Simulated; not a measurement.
**NaGaO2: GW calculation**

The run: GW calculation of NaGaO2 (R-3m, 4 atoms in the cell). Method and program: G0W0 on PBE, plane waves, PAW, no spin polarisation.

The structure was built on a prototype by a generator; it need not be a known phase. The geometry comes from this level: r2SCAN. It belongs to a series of runs on one base structure; here: bands and screening cutoff.

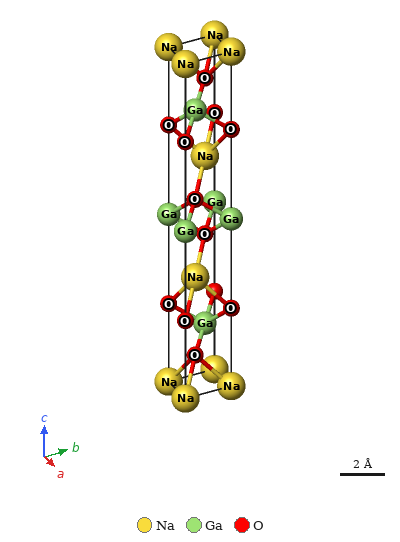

Fig. 1: The input geometry (ball-and-stick view of the cell 3 times as large as that of the calculation, set on its symmetry axes, seen slightly off an axis).

## Results in brief

- outcome: converged
- space group (tolerance 0.01 Å): R-3m (166)
- electrons treated: 34
- free energy: −6406.5145 eV
- Fermi energy: 7.548 eV
- gap on the k-point mesh: 3.38 eV
- quasiparticle gap on the mesh: 5.09 eV
- hardware: 2 threads of Arm Neoverse N1, 60 GiB of memory available, shared host
- wall time: 5.4 min (CPU time 10 min)
- peak memory: 0.45 GiB

## Remarks

The GW levels are not extrapolated in basis or mesh.

## The input
```yaml
crystal:
  lattice:
    - [1.4886605603, 0.8594785752, 5.3153110225]
    - [-1.4886605603, 0.8594785752, 5.3153110225]
    - [0.0, -1.7189571505, 5.3153110225]
  atoms:
    - { symbol: Na, position: [1.0, 0.0, 0.0] }
    - { symbol: Ga, position: [0.5, 0.5, 0.5] }
    - { symbol: O, position: [0.2327529362, 0.2327529362, 0.2327529362] }
    - { symbol: O, position: [0.7672470638, 0.7672470638, 0.7672470638] }
kpoints:
  mp_grid: { grid: [6, 6, 6] }
hamiltonian:
  xc: pbe
scf:
  occupations: { method: fixed }
gw:
  n_empty_bands: 66
  ecut_chi: 80
  qp_bands: [v2, c2]
  qp_kpoints: band_edges
  screening: { model: contour_deformation }
```

Launched with:
```bash
dft run input.yaml --threads 2 --pin off --max-ram 3686MiB --backend cpu --events-out ev --progress --plain --runs-dir out
```

## What the program printed
```
Engine: dft, aarch64-unknown-linux-gnu
Pseudopotentials: kind: paw
Pseudopotential: Na, paw, valence charge 9, recommended cutoff 420 eV (normal), Na.paw
Pseudopotential: Ga, paw, valence charge 13, recommended cutoff 420 eV (normal), Ga.paw
Pseudopotential: O, paw, valence charge 6, recommended cutoff 420 eV (normal), O.paw
Functional definition: PBE
  parameter kappa = 0.804
  parameter beta = 0.06672455060314922
  exchange = pbe_x(kappa = kappa, mu = beta*pi^2/3)
  correlation = pbe_c(beta = beta)
Crystal: 4 atoms, lattice volume = 40.805 Å³
Basis set: ecut = 420 eV, 785 PW (Γ)
Bands: 21, of which v1, the nominal top of the filled ones, is band 17 counted from 1 (16 counted from 0)
Symmetry: 12 space group operations
Space group: R-3m (ITA 166), of the structure as read, at distance tolerance 3.4e-5 Å
k-points: 32 of 216
Non-local potential: Na, projectors of the file, l = 0: 3, l = 1: 2, l = 2: 1
Non-local potential: Ga, projectors of the file, l = 0: 2, l = 1: 2, l = 2: 3, l = 3: 1
Non-local potential: O, projectors of the file, l = 0: 2, l = 1: 2, l = 2: 1
PAW form: soft (Blöchl's): semilocal exchange-correlation on the pseudo side does not see the compensation charge
PAW one-centre angular grid: Na, 110 points (default); XC on 64 Gauss nodes
PAW one-centre angular grid: Ga, 590 points (default); XC on 64 Gauss nodes
PAW one-centre angular grid: O, 110 points (default); XC on 64 Gauss nodes
Initial density: superposition of atomic densities (neutral atoms: chi_scale 0, normalization atom), corrected by the library's trained network
Initial wavefunctions: pseudopotential atomic-orbital guess
Functional: x = pbe(κ = 0.804, μ = 0.2195149727645171), c = pbe(β = 0.06672455060314922)
SCF iter   1: F=—  HF=-6406.514475 eV  |F-HF|=—  |Δ(HF+E_count)|=         —  Δρ=1.51e-3  dr2=5.08e-4  ethr=1.77e-3  ⟨swp⟩=4.3  Hψ=2839  notcnv=0  defer=56
preconditioner: auto → none  [insulator: Δε(μ)=3.366 eV  Ē_g=19.989 eV  n_scr=16 (ndim 8)  ℏωp=32.9 eV  f_vac=0.048  ε∞_Penn≈3.7]
SCF iter   2: F=—  HF=-6406.514383 eV  |F-HF|=—  |Δ(HF+E_count)|=   9.21e-5  Δρ=7.29e-4  dr2=9.92e-5  ethr=1.50e-6  ⟨swp⟩=2.0  Hψ=1533  notcnv=0  defer=64
SCF iter   3: F=—  HF=-6406.514421 eV  |F-HF|=—  |Δ(HF+E_count)|=   3.85e-5  Δρ=2.99e-4  dr2=1.11e-5  ethr=2.92e-7  ⟨swp⟩=2.0  Hψ=906  notcnv=0  defer=53
SCF iter   4: F=—  HF=-6406.514463 eV  |F-HF|=—  |Δ(HF+E_count)|=   4.16e-5  Δρ=1.11e-4  dr2=1.51e-6  ethr=3.27e-8  ⟨swp⟩=2.0  Hψ=1174  notcnv=0  defer=64
iter 5 did not close the SCF: its close was put off for the readings that it lacked (scf_convergence_deferred on its scf_iter line)
SCF iter   5: F=-6406.514467 eV  HF=-6406.514467 eV  |F-HF|=3.03e-7  |Δ(HF+E_count)|=   3.87e-6  Δρ=2.73e-5  dr2=8.19e-8  ethr=4.43e-9  ⟨swp⟩=2.0  Hψ=1026  notcnv=0  defer=64
SCF iter   6: F=-6406.514467 eV  HF=-6406.514467 eV  |F-HF|=5.23e-9  |Δ(HF+E_count)|=   3.40e-7  Δρ=7.46e-6  dr2=1.58e-8  ethr=2.41e-10  ⟨swp⟩=4.0  Hψ=2698  notcnv=0
SCF 1 converged in 6 iterations: F = -6406.514467 eV  dr2 = 1.58e-8
  greatest PAW one-centre occupation: 0.999 electrons in one spin orbital (limit 2), on the Na atom at site 0 (counted from 0), in its partial waves of l = 0
NSCF: frozen V_eff on 32 k-points
G₀W₀ screening: q 1/32
G₀W₀ screening: q 2/32 (q-point 6)
G₀W₀ screening: q 3/32 (q-point 7)
G₀W₀ screening: q 4/32 (q-point 8)
G₀W₀ screening: q 5/32 (q-point 11)
G₀W₀ screening: q 6/32 (q-point 20)
G₀W₀ screening: q 7/32 (q-point 21)
G₀W₀ screening: q 8/32 (q-point 22)
G₀W₀ screening: q 9/32 (q-point 24)
G₀W₀ screening: q 10/32 (q-point 2)
G₀W₀ screening: q 11/32 (q-point 3)
G₀W₀ screening: q 12/32 (q-point 5)
G₀W₀ screening: q 13/32 (q-point 9)
G₀W₀ screening: q 14/32 (q-point 10)
G₀W₀ screening: q 15/32 (q-point 12)
G₀W₀ screening: q 16/32 (q-point 15)
G₀W₀ screening: q 17/32 (q-point 16)
G₀W₀ screening: q 18/32 (q-point 17)
G₀W₀ screening: q 19/32 (q-point 18)
G₀W₀ screening: q 20/32 (q-point 19)
G₀W₀ screening: q 21/32 (q-point 23)
G₀W₀ screening: q 22/32 (q-point 25)
G₀W₀ screening: q 23/32 (q-point 26)
G₀W₀ screening: q 24/32 (q-point 28)
G₀W₀ screening: q 25/32 (q-point 29)
G₀W₀ screening: q 26/32 (q-point 30)
G₀W₀ screening: q 27/32 (q-point 31)
G₀W₀ screening: q 28/32 (q-point 4)
G₀W₀ screening: q 29/32 (q-point 13)
G₀W₀ screening: q 30/32 (q-point 14)
G₀W₀ screening: q 31/32 (q-point 27)
G₀W₀ screening: q 32/32
G₀W₀ self-energy: k 1/31
G₀W₀ self-energy: k 2/31
G₀W₀ self-energy: k 3/31
G₀W₀ self-energy: k 4/31
G₀W₀ self-energy: k 5/31
G₀W₀ self-energy: k 6/31
G₀W₀ self-energy: k 7/31
G₀W₀ self-energy: k 8/31
G₀W₀ self-energy: k 9/31
G₀W₀ self-energy: k 10/31
G₀W₀ self-energy: k 11/31
G₀W₀ self-energy: k 12/31
G₀W₀ self-energy: k 13/31
G₀W₀ self-energy: k 14/31
G₀W₀ self-energy: k 15/31
G₀W₀ self-energy: k 16/31
G₀W₀ self-energy: k 17/31
G₀W₀ self-energy: k 18/31
G₀W₀ self-energy: k 19/31
G₀W₀ self-energy: k 20/31
G₀W₀ self-energy: k 21/31
G₀W₀ self-energy: k 22/31
G₀W₀ self-energy: k 23/31
G₀W₀ self-energy: k 24/31
G₀W₀ self-energy: k 25/31
G₀W₀ self-energy: k 26/31
G₀W₀ self-energy: k 27/31
G₀W₀ self-energy: k 28/31
G₀W₀ self-energy: k 29/31
G₀W₀ self-energy: k 30/31
G₀W₀ self-energy: k 31/31
NSCF: frozen V_eff on 1 k-points
NSCF: frozen V_eff on 1 k-points
NSCF: frozen V_eff on 1 k-points
SCF converged after 6 iterations
Free energy (F): -6406.514467 eV
Harris-Foulkes:  -6406.514467 eV  (|F-HF|=5.23e-9)
Internal energy: -6406.514467 eV  (E = F + TS)
E sigma→0 (E₀):  -6406.514467 eV
Fermi energy:    7.548201 eV
--- Per-component energies (eV) ---
  E_band       = -180.038414
  E_kinetic    = 591.720803
  E_local      = -3467.165685  (includes V_loc(G=0)·N_el)
  E_nonlocal   = 645.130216
  E_hartree    = 1443.668083
  E_xc         = -256.168617
  E_vxc        = -297.687134  (∫ρ·V_xc dr)
  E_paw        = -2578.288883  (= ΣΔE_a)
  E_vpaw       = -539.385570  (= ΣTr[D̂ρ^β])
  E_aug_tail   = 0.004895  (compensation charges beyond the density's cutoff)
  E_ewald      = -2785.415279
  E_smearing   = -0.000000  (= −TS)
  E_closure    = -0.000000  (closes the sum)
  Σ components = -6406.514467   (vs F -6406.514467, Δ=0.00e0)
--- Band table (eV; the first three rows and the last of 32) ---
  k-point 0: bands = ["-41.5458", "-13.5437", "-13.3801", "-13.3801", "-10.4496", "-8.4986", "-4.8195", "-4.8195", "-4.7624", "-4.5611", "-4.5611", "3.1681", "7.1830", "7.1830", "7.2149", "7.3782", "7.3782", "10.9236", "14.7134", "17.2388", "21.3286"]
  k-point 1: bands = ["-41.5393", "-13.5142", "-13.4569", "-13.3938", "-10.1259", "-8.5748", "-4.7647", "-4.7310", "-4.6852", "-4.5630", "-4.4942", "3.2764", "5.6368", "6.4154", "6.6126", "7.2930", "7.5160", "12.4557", "15.8828", "17.0575", "19.9020"]
  k-point 2: bands = ["-41.5262", "-13.6007", "-13.4527", "-13.4212", "-9.4071", "-8.7060", "-4.7510", "-4.7165", "-4.5971", "-4.4982", "-4.0786", "2.7470", "4.0108", "5.5262", "5.8585", "7.1095", "7.4635", "14.3757", "16.4428", "17.1605", "19.5449"]
  k-point 31: bands = ["-41.5458", "-13.5800", "-13.3801", "-13.3801", "-10.2228", "-8.7469", "-4.8191", "-4.8191", "-4.7437", "-4.5609", "-4.5609", "3.8113", "5.9613", "7.1264", "7.1264", "7.4344", "7.4344", "12.4732", "14.0167", "16.9535", "21.2994"]
--- G₀W₀: contour deformation, 6 samples at zero and on the imaginary axis and 2 off it, 216 q-points, 66 empty bands' worth ---
  eigenvalues of the whole cell's RPA ε∞ on this k-mesh (on a slab, of 1 + 4πα/V) = 2.9355, 3.6946, 3.6946; static W/v taken at q = 0 is 0.264766
  gw.qp_kpoints: band_edges: 31 of 32 stored k-points solved, in 1 pass; an edge of the gap read off the rows below is read off those points alone
    valence top: of the k-points left out ik 30 came nearest to being solved in a further pass, in band 17 (counted from 1, as in the quasiparticle table): it holds the edge there only if its correction is more favourable than any solved in that band by at least 0.501 eV; those differ by 0.168 eV
    conduction bottom: of the k-points left out ik 30 came nearest to being solved in a further pass, in band 18 (counted from 1, as in the quasiparticle table): it holds the edge there only if its correction is more favourable than any solved in that band by at least 3.682 eV; those differ by 1.006 eV
    ik  band        ε_KS         Σx   Σc(E_QP)       V_xc       Z   E_QP_lin       E_QP  E_QP is
     0    16      7.3782   -27.7124     4.6321   -22.2653  0.7752     6.5552     6.5632  root
     0    17      7.3782   -27.7124     4.6321   -22.2653  0.7752     6.5552     6.5632  root
     0    18     10.9236   -11.2687    -3.3015   -15.5513  0.8400    11.9110    11.9047  root
     0    19     14.7134    -8.5063    -4.0334   -13.5728  0.8365    15.7561    15.7464  root
     1    16      7.2930   -26.1470     4.8057   -20.5734  0.7699     6.5176     6.5252  root
     1    17      7.5160   -27.2395     4.5733   -21.9231  0.7753     6.7664     6.7729  root
     1    18     12.4557   -12.5894    -3.2536   -17.0838  0.8256    13.7085    13.6965  root
     1    19     15.8828    -9.0625    -4.1707   -14.4238  0.8251    17.0888    17.0733  root
     2    16      7.1095   -26.3060     4.8504   -20.5806  0.7702     6.2242     6.2345  root
     2    17      7.4635   -27.3399     4.6032   -21.9498  0.7754     6.6692     6.6766  root
     2    18     14.3757   -13.1038    -3.8532   -18.6152  0.8121    16.0631    16.0338  root
     2    19     16.4428    -7.6756    -4.3491   -13.1762  0.8345    17.6090    17.5943  root
     3    16      6.8924   -26.5225     4.8576   -20.6634  0.7714     5.8768     5.8909  root
     3    17      7.4130   -27.4212     4.6238   -21.9823  0.7753     6.5899     6.5979  root
     3    18     14.6679   -12.5566    -4.0766   -18.3671  0.8171    16.4330    16.4018  root
     3    19     16.5558    -8.0919    -4.2970   -13.5727  0.8280    17.7547    17.7396  root
     4    16      7.2587   -26.1034     4.7997   -20.5246  0.7700     6.4718     6.4796  root
     4    17      7.5404   -27.2780     4.5676   -21.9728  0.7755     6.7965     6.8028  root
     4    18     12.4957   -12.4594    -3.2880   -16.9829  0.8260    13.7431    13.7311  root
     4    19     15.6859    -9.4454    -4.1281   -14.8178  0.8238    16.9468    16.9302  root
     5    16      6.8030   -26.4227     4.6061   -20.9090  0.7734     5.8847     5.8955  root
     5    17      7.3402   -26.5922     4.7783   -21.0065  0.7717     6.5245     6.5328  root
     5    18     14.1616   -12.9448    -3.7231   -18.2288  0.8128    15.7482    15.7225  root
     5    19     16.2873    -9.3193    -4.1807   -14.8663  0.8204    17.6765    17.6535  root
     6    16      6.8572   -26.4692     4.7378   -20.7937  0.7719     5.9077     5.9195  root
     6    17      7.2014   -26.7342     4.7861   -21.0633  0.7723     6.3064     6.3166  root
     6    18     15.1648   -13.4362    -4.1577   -19.4980  0.8065    17.1119    17.0689  root
     6    19     17.2791    -7.3584    -4.2153   -12.6752  0.8202    18.3958    18.3805  root
     7    16      6.7806   -26.3388     4.7082   -20.6773  0.7721     5.8150     5.8273  root
     7    17      7.2842   -26.8583     4.8023   -21.1947  0.7721     6.4133     6.4228  root
     7    18     15.1682   -13.4660    -4.1560   -19.5292  0.8062    17.1186    17.0754  root
     7    19     16.9305    -7.8011    -4.2326   -13.1472  0.8268    18.0588    18.0441  root
     8    16      6.7466   -26.3987     4.6047   -20.8627  0.7735     5.8038     5.8153  root
     8    17      7.4063   -26.6603     4.7880   -21.0822  0.7716     6.6085     6.6163  root
     8    18     14.0651   -12.8553    -3.6905   -18.0757  0.8138    15.6191    15.5949  root
     8    19     16.6036    -9.0620    -4.2623   -14.7368  0.8229    18.0403    18.0161  root
     9    16      7.2425   -26.6426     4.8578   -20.9349  0.7705     6.3831     6.3925  root
     9    17      7.4816   -27.3411     4.5994   -21.9628  0.7753     6.6955     6.7027  root
     9    18     14.3618   -12.3578    -3.8662   -17.7664  0.8164    15.9288    15.9041  root
     9    19     15.1832    -8.1949    -4.1132   -13.4681  0.8375    16.3560    16.3432  root
    10    16      6.9570   -26.7185     4.7095   -21.0912  0.7729     6.0281     6.0392  root
    10    17      7.3074   -26.8842     4.8335   -21.1913  0.7717     6.4385     6.4481  root
    10    18     15.0532   -13.0082    -4.1360   -19.0009  0.8111    16.9488    16.9100  root
    10    19     16.0691    -7.6801    -4.0869   -12.7986  0.8321    17.1120    17.1007  root
    11    16      7.0118   -26.5300     4.8288   -20.7811  0.7708     6.0803     6.0918  root
    11    17      7.1017   -26.7568     4.8304   -21.0233  0.7713     6.1877     6.1986  root
    11    18     15.5843   -13.4220    -4.2825   -19.6915  0.8044    17.6212    17.5713  root
    11    19     17.8784    -7.4241    -4.3573   -12.9357  0.8136    19.0513    19.0327  root
    12    16      7.2218   -27.0014     4.8867   -21.2231  0.7709     6.3197     6.3302  root
    12    17      7.4203   -27.3869     4.6226   -21.9581  0.7751     6.6063     6.6141  root
    12    18     14.3424   -11.6229    -4.0436   -17.2985  0.8255    15.9997    15.9743  root
    12    19     15.2995    -7.4543    -4.0445   -12.4423  0.8397    16.2512    16.2430  root
    13    16      7.3946   -27.7240     4.6266   -22.2886  0.7753     6.5780     6.5858  root
    13    17      7.3946   -27.7240     4.6266   -22.2886  0.7753     6.5780     6.5858  root
    13    18     11.2826   -11.9922    -3.2087   -16.2515  0.8349    12.3406    12.3332  root
    13    19     14.6102    -9.0371    -3.9702   -14.0874  0.8336    15.7012    15.6904  root
    14    16      7.1548   -26.0580     4.7606   -20.5067  0.7702     6.3560     6.3641  root
    14    17      7.4992   -27.2310     4.5803   -21.9014  0.7752     6.7433     6.7498  root
    14    18     12.8181   -13.0900    -3.3036   -17.7360  0.8213    14.1756    14.1605  root
    14    19     15.5796   -10.0622    -4.0282   -15.3716  0.8189    16.8791    16.8606  root
    15    16      6.9554   -25.9916     4.8401   -20.2486  0.7698     6.0413     6.0525  root
    15    17      7.4548   -27.3228     4.6059   -21.9292  0.7753     6.6597     6.6671  root
    15    18     14.4356   -13.1448    -3.8984   -18.7492  0.8123    16.1726    16.1415  root
    15    19     16.3848    -8.4620    -4.1593   -13.8041  0.8213    17.5846    17.5676  root
    16    16      6.9753   -26.6297     4.8620   -20.7943  0.7713     5.9887     6.0018  root
    16    17      7.4146   -27.4132     4.6235   -21.9771  0.7753     6.5941     6.6020  root
    16    18     14.5882   -12.3344    -4.0658   -18.1099  0.8191    16.3277    16.2979  root
    16    19     16.1151    -7.8858    -4.1781   -13.1538  0.8321    17.2173    17.2051  root
    17    16      7.2484   -26.6165     4.8611   -20.9080  0.7704     6.3916     6.4010  root
    17    17      7.4769   -27.3489     4.5999   -21.9665  0.7754     6.6871     6.6943  root
    17    18     14.3168   -12.6483    -3.8345   -18.0527  0.8147    15.9126    15.8866  root
    17    19     15.6670    -7.9663    -4.2218   -13.3581  0.8371    16.8505    16.8370  root
    18    16      6.9806   -25.6035     4.7509   -20.0199  0.7699     6.1385     6.1479  root
    18    17      7.5482   -27.3072     4.5686   -22.0008  0.7755     6.8040     6.8104  root
    18    18     12.9400   -12.8869    -3.3824   -17.6108  0.8216    14.2969    14.2815  root
    18    19     15.2206   -10.2695    -3.9490   -15.5155  0.8209    16.5359    16.5175  root
    19    16      6.8970   -26.4064     4.6233   -20.8878  0.7734     5.9912     6.0017  root
    19    17      7.1829   -26.5224     4.7446   -20.9296  0.7722     6.3255     6.3348  root
    19    18     14.4133   -13.3728    -3.8208   -18.8673  0.8096    16.1176    16.0870  root
    19    19     15.8201    -9.2419    -4.0210   -14.5173  0.8218    17.0930    17.0746  root
    20    16      7.0012   -26.7709     4.7612   -21.1042  0.7719     6.0850     6.0958  root
    20    17      7.1539   -26.6364     4.7863   -20.9474  0.7724     6.2406     6.2513  root
    20    18     15.1029   -13.1740    -4.1460   -19.1935  0.8093    17.0167    16.9763  root
    20    19     16.6633    -7.7413    -4.1534   -12.9937  0.8251    17.7764    17.7622  root
    21    16      6.8323   -26.4617     4.6976   -20.8210  0.7726     5.8773     5.8892  root
    21    17      7.3346   -26.9329     4.8214   -21.2624  0.7718     6.4763     6.4856  root
    21    18     15.1145   -13.2742    -4.1439   -19.3037  0.8083    17.0414    17.0001  root
    21    19     16.3320    -7.7298    -4.1382   -12.9281  0.8313    17.4047    17.3921  root
    22    16      7.0511   -26.2022     4.8236   -20.4831  0.7706     6.1448     6.1556  root
    22    17      7.4733   -27.3230     4.6021   -21.9408  0.7752     6.6860     6.6932  root
    22    18     14.5032   -13.1377    -3.9615   -18.8270  0.8131    16.2629    16.2311  root
    22    19     15.1095    -7.7049    -3.9851   -12.6834  0.8377    16.1124    16.1030  root
    23    16      7.0449   -26.8916     4.7315   -21.2629  0.7727     6.1372     6.1477  root
    23    17      7.2142   -26.7195     4.8268   -21.0047  0.7718     6.3159     6.3262  root
    23    18     15.0444   -12.9319    -4.1363   -18.9148  0.8118    16.9293    16.8910  root
    23    19     16.1980    -7.7336    -4.0929   -12.8785  0.8299    17.2621    17.2500  root
    24    16      7.0173   -26.5458     4.8313   -20.7977  0.7708     6.0891     6.1004  root
    24    17      7.0962   -26.7424     4.8279   -21.0087  0.7713     6.1796     6.1905  root
    24    18     15.5844   -13.4237    -4.2826   -19.6936  0.8044    17.6215    17.5717  root
    24    19     17.8639    -7.3897    -4.3553   -12.8943  0.8144    19.0316    19.0132  root
    25    16      7.1401   -26.8678     4.8764   -21.0724  0.7711     6.2097     6.2211  root
    25    17      7.4183   -27.3961     4.6229   -21.9650  0.7752     6.6023     6.6101  root
    25    18     14.4258   -11.8681    -4.0491   -17.5758  0.8234    16.1112    16.0844  root
    25    19     15.5316    -7.5971    -4.0740   -12.6563  0.8374    16.5260    16.5169  root
    26    16      7.4224   -27.7737     4.6212   -22.3485  0.7754     6.6108     6.6185  root
    26    17      7.4224   -27.7737     4.6212   -22.3485  0.7754     6.6108     6.6185  root
    26    18     12.0202   -12.9438    -3.2572   -17.4147  0.8271    13.2450    13.2339  root
    26    19     14.2930   -10.0400    -3.7788   -14.9639  0.8284    15.4504    15.4380  root
    27    16      7.0005   -26.0822     4.7018   -20.5560  0.7710     6.1672     6.1761  root
    27    17      7.5077   -27.2619     4.5810   -21.9312  0.7752     6.7515     6.7581  root
    27    18     13.3439   -13.7379    -3.4694   -18.7148  0.8153    14.8723    14.8514  root
    27    19     15.0127   -10.3096    -3.8020   -15.3447  0.8203    16.2624    16.2457  root
    28    16      6.8941   -25.8168     4.8162   -20.0782  0.7700     5.9598     5.9717  root
    28    17      7.4600   -27.3135     4.6054   -21.9234  0.7752     6.6681     6.6754  root
    28    18     14.4862   -13.0384    -3.9527   -18.7228  0.8137    16.2496    16.2179  root
    28    19     15.6274    -8.2922    -4.0080   -13.3770  0.8286    16.7161    16.7042  root
    29    16      6.8592   -25.9602     4.6618   -20.4398  0.7713     5.9909     6.0006  root
    29    17      7.5321   -27.2997     4.5751   -21.9811  0.7754     6.7822     6.7886  root
    29    18     13.4669   -13.8421    -3.5417   -18.9259  0.8141    15.0315    15.0089  root
    29    19     14.7911   -10.1506    -3.7323   -15.0775  0.8229    16.0010    15.9857  root
    31    16      7.4344   -27.8035     4.6198   -22.3807  0.7755     6.6237     6.6314  root
    31    17      7.4344   -27.8035     4.6198   -22.3807  0.7755     6.6237     6.6314  root
    31    18     12.4732   -13.4951    -3.3938   -18.2280  0.8226    13.8269    13.8123  root
    31    19     14.0167   -10.3099    -3.6045   -15.0390  0.8274    15.1533    15.1413  root
```

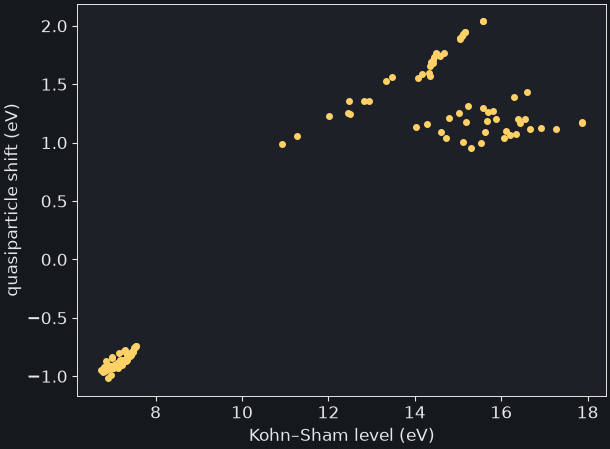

Fig. 2: Quasiparticle corrections (linearised) against the Kohn–Sham levels, for the bands and k-points computed. On this mesh the gap goes from 3.38 to 5.09 eV.
